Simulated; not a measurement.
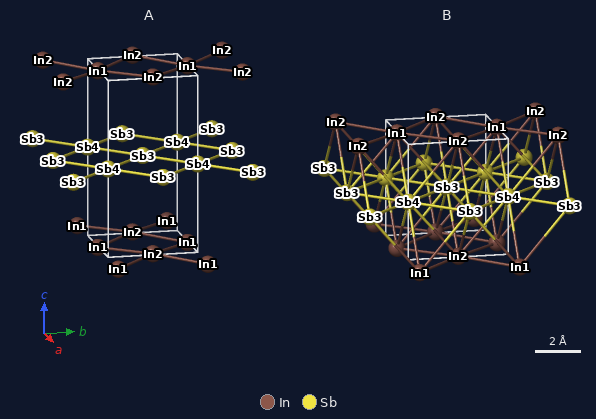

Two geometries of crystalline InSb (a generated structure, set up in P4/nmm) (coarse preliminary run), drawn at one scale. One is the start of a relaxation, the other its converged end. The picture is a ball-and-stick view of the cell of the calculation, seen slightly off an axis.

Theory: DFT PBE, scalar-relativistic, plane waves, PAW. Set-up: plane-wave cutoff 420 eV; k-point mesh 4 × 4 × 2; occupations gaussian; smearing width 0.1 eV; no spin polarisation; cell and atoms relaxed; force threshold 0.04 eV/Å; at most 70 steps.

Which one is relaxed?

Answer. Structure B is the relaxed one. The energy falls by 389 meV per atom in 14 accepted moves (15 points after the start). The largest force component goes from 0.092 to 0.0069 eV/Å. The pressure goes from 2.95 to 0.13 GPa. At 1 point the geometry stayed and the basis and grid were re-selected for the new cell (energy shift of 1.0 meV per atom at most each time). The atoms keep their places relative to the cell (all moves are under 0.005 Å). The drawn cell changes as follows: a = b 4.092 → 4.560 Å (+11.4 %), c 8.110 → 5.298 Å (−34.7 %); the volume changes by −18.9 %. Among the contacts that change: In1–Sb3 4.585 → 3.520 Å, In1–Sb3 (another image) 4.499 → 3.471 Å, Sb3–Sb4 2.894 → 3.225 Å, In1–In2 2.895 → 3.225 Å. The space group stays P4/nmm (No. 129). Cost: 34 s on 1 thread of Intel(R) Xeon(R) 6975P-C (Granite Rapids), with other jobs on the host, peak memory 0.44 GiB.

Limits of the set-up: the k-point mesh is coarse for a cell with partly filled bands.
